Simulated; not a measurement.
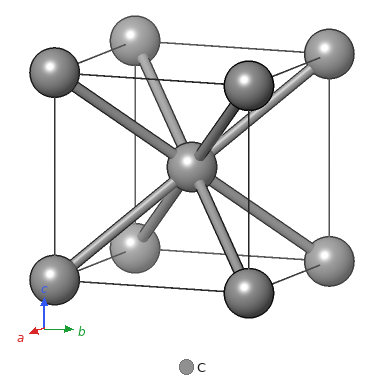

System: C, space group Im-3m (No. 229). The picture shows the conventional cell.

The given structure:
```
CELL_PARAMETERS angstrom
-1.16461 1.16461 1.16461
1.16461 -1.16461 1.16461
1.16461 1.16461 -1.16461
ATOMIC_POSITIONS crystal
C 0.00000 0.00000 0.00000
```

Input of one of the runs behind the figure:
```
crystal:
  lattice:
    - [-1.1488688254, 1.1488688254, 1.1488688254]
    - [1.1488688254, -1.1488688254, 1.1488688254]
    - [1.1488688254, 1.1488688254, -1.1488688254]
  atoms:
    - { symbol: C, position: [0.0, 0.0, 0.0] }
hamiltonian:
  xc: lda
  pseudopotentials:
    kind: paw
    paw:
      C: "pseudopotentials/C.paw"
basis:
  ecutwfc: 420
  fft_grid_basis: typed
kpoints:
  mp_grid: { grid: [21, 21, 21], shift: [0, 0, 0] }
magnetization:
  spin_polarized: false
scf:
  occupations: { method: fermi_dirac, width: 0.1 }
  lower_state_search: "off"
output:
  stress: true
```

Calculation: plane-wave DFT, scalar-relativistic PAW made under PBE with cores redone for the functional, no dispersion; the given relaxed cell is scaled uniformly, energy at zero smearing counts from the unscaled cell, pressure at the given Fermi-Dirac smearing is positive in compression. Level: LDA, no spin polarisation.

```csv
setting,value
wave cutoff,420 eV
smearing width,0.1 eV
k mesh,21×21×21
```

V(given) is 6.32 Å³/atom.

What does the calculation give for the energy change per atom and pressure against V/V(given)? The V/V(given) takes the values 0.88, 0.92, 0.96, 1.00, 1.04, 1.08, 1.12.

A third-order Birch–Murnaghan fit gives V0 = 6.30 Å³/atom, B0 = 225 GPa and B′ = 3.9. The energy change per atom is 75.24 meV at V/V(given) 0.88 and 55.05 meV at 1.12; the lowest computed point is at V/V(given) 1.00 (0.00 meV). The pressure falls from 36.05 GPa at V/V(given) 0.88 to −20.40 GPa at 1.12, and changes sign near 1.00.

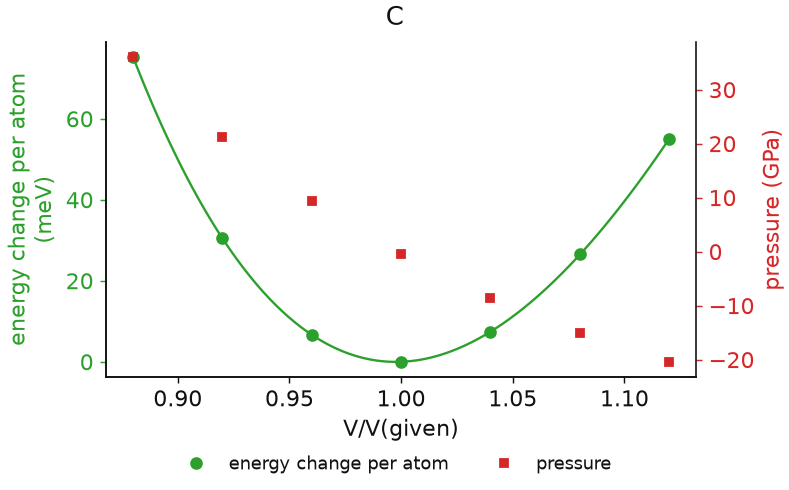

Run times: 7 timed runs behind this took 0.49 to 0.68 s of wall time each (median 0.51 s), on 2 threads of Arm Neoverse V2. The hosts were shared, so the times are rough. The program was a development build.
